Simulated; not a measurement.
# YSeF: what the fields show

The calculation's input:

```
crystal:
  lattice:
    - [2.4218091431, 1.3982321607, 7.0250651835]
    - [-2.4218091431, 1.3982321607, 7.0250651835]
    - [0.0, -2.7964643213, 7.0250651835]
  atoms:
    - { symbol: "Y", position: [0.6031857275, 0.6031857275, 0.6031857275] }
    - { symbol: "Y", position: [0.3968142725, 0.3968142725, 0.3968142725] }
    - { symbol: Se, position: [0.7410131641, 0.7410131641, 0.7410131641] }
    - { symbol: Se, position: [0.2589868359, 0.2589868359, 0.2589868359] }
    - { symbol: F, position: [0.5, 0.5, 0.5] }
    - { symbol: F, position: [0.0, 0.0, 0.0] }
basis:
  ecutwfc: 420
kpoints:
  mp_grid: { grid: [6, 6, 6] }
hamiltonian:
  xc: pbe
scf:
  occupations: { method: gaussian, width: 0.02 }
output:
  forces: true
  stress: true
  eigenvalues: true
  write_density: true
  write_potential: true
  elf: true
  volumetric_format: npy
relax:
  adjacent_minimum: "off"
  f_tol: 0.01
  max_steps: 80
  cell: { stress_tol: 0.05 }
```

Launched as:

```sh
dft run input.yaml --threads 1 --pin off --max-ram 2560MiB --backend cpu --events-out ev --progress --plain --runs-dir out
```

Below, planes, directions and counts refer to the conventional cell (a = 4.84 Å, b = 4.84 Å, c = 21.12 Å, α = 90.00°, β = 90.00°, γ = 120.00°).

The fields are those of the run's last geometry, not of the input's.

Space group R-3m; a structure generated by program, which may or may not match a known phase.

Theory: DFT PBE, scalar-relativistic, plane waves, PAW.

Core electrons are frozen (PAW), and the valence fields are smoothed inside the atomic spheres.

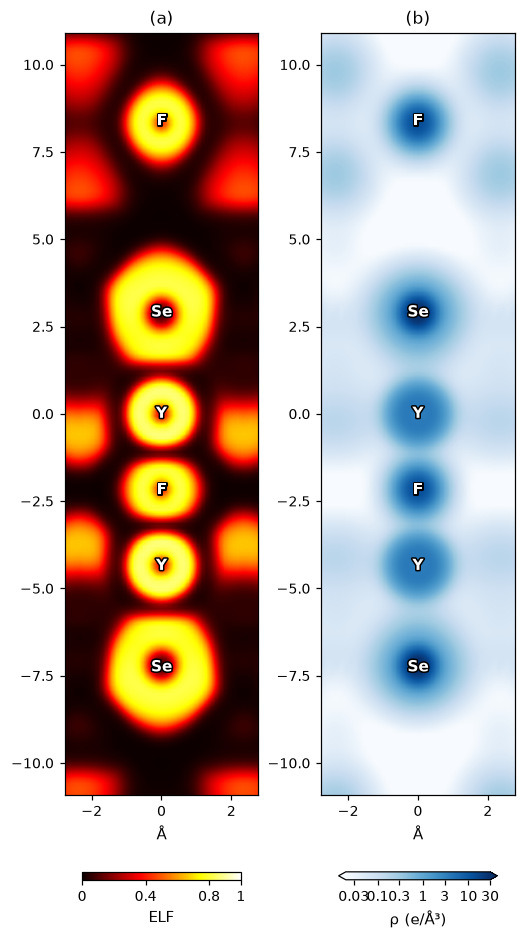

Figure 1. (a) ELF; (b) valence charge density (pseudo) on the (100) plane of the conventional cell.

### What does the map show?

The plane passes through Y, Se and F nuclei.
Y–F (2.18 Å): ρ at the midpoint is about 0.49 e/Å³; the ELF peaks at about 0.80 in the valence shell of F, 0.6 Å from its nucleus, and drops to about 0.10 between the two atoms (a closed-shell, largely ionic contact).
Y–Se (2.90 Å): ρ at the midpoint is about 0.26 e/Å³; the ELF is about 0.40 at the midpoint (a largely ionic contact).
Between the atoms the lowest density in this plane is 0.005 e/Å³.
The features right at Y lie inside the PAW spheres, where the map follows smoothed inner orbitals and isn't to be read closely.

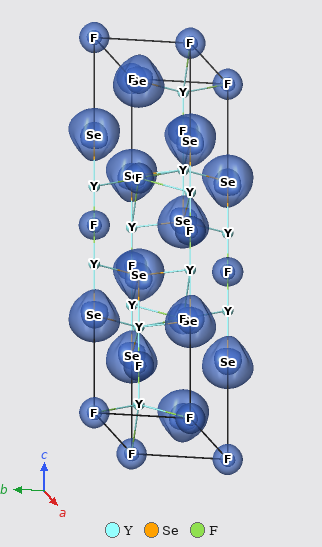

Figure 2. Isosurface of the electron localisation function at 0.75 (blue), seen at an oblique angle. Core shells and regions of very low density are left out. Sticks mark near contacts.

### What do the ELF domains correspond to?

The surface consists of six regions wrapped around F (the valence shell of each) and six regions wrapped around Se (the valence shell of each), counted in one cell of 18 atoms. Regions shared between cells count once. Profiles from the grid: Y–Se (2.81 Å): the ELF is about 0.45 at the midpoint: an ionic contact with no shared pair.

### Metal or insulator at this level of theory?

It is gapped, with a Kohn–Sham gap of 2.7 eV at the computed k-points, an upper bound to the gap of this method.

The PBE cell relaxation behind this (6 atoms in its input) took 13 s of wall time on one thread of AMD EPYC 9R45 (Zen 5), with a peak memory of 0.57 GiB. The host was shared with other jobs. The program was a development build.
